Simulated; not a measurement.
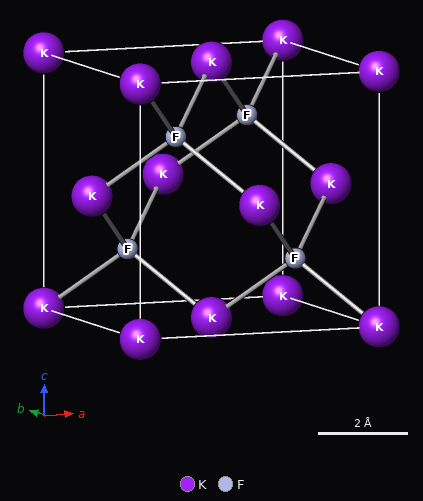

Phonons of crystalline KF (a generated structure) at a fixed volume, at the zone centre. Style: ball-and-stick. Shown: the conventional cell (4 times the calculation's cell), slightly off an axis. Lengths and directions refer to the drawn axes.

Method: DFT PBE, scalar-relativistic, plane waves, PAW. (plane-wave cutoff 420 eV; k-point mesh 8 × 8 × 8; occupations fixed; no spin polarisation)

Frequencies are those without the non-analytic (LO–TO) term.

**Give the spectrum at this point.**

The calculation's cell holds 2 atoms, so there are 3 optical modes, in 1 level. The optical modes span T₂. No level is unstable.

```tsv
level	symmetry	frequency (cm⁻¹)	activity
1	T₂	225	infrared- and Raman-active
```

The displacement patterns (one member of each degenerate set):

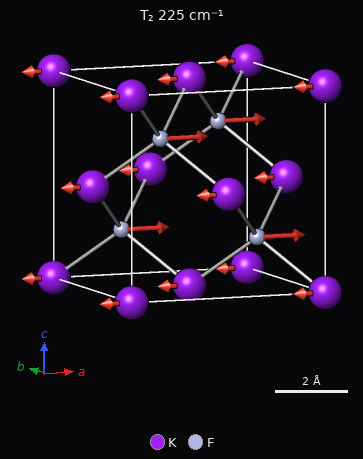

The PBE phonon run behind this took 47 s of wall time on one thread of Arm Neoverse N1, with a peak memory of 0.53 GiB. The host was shared with other jobs. The program was a development build.
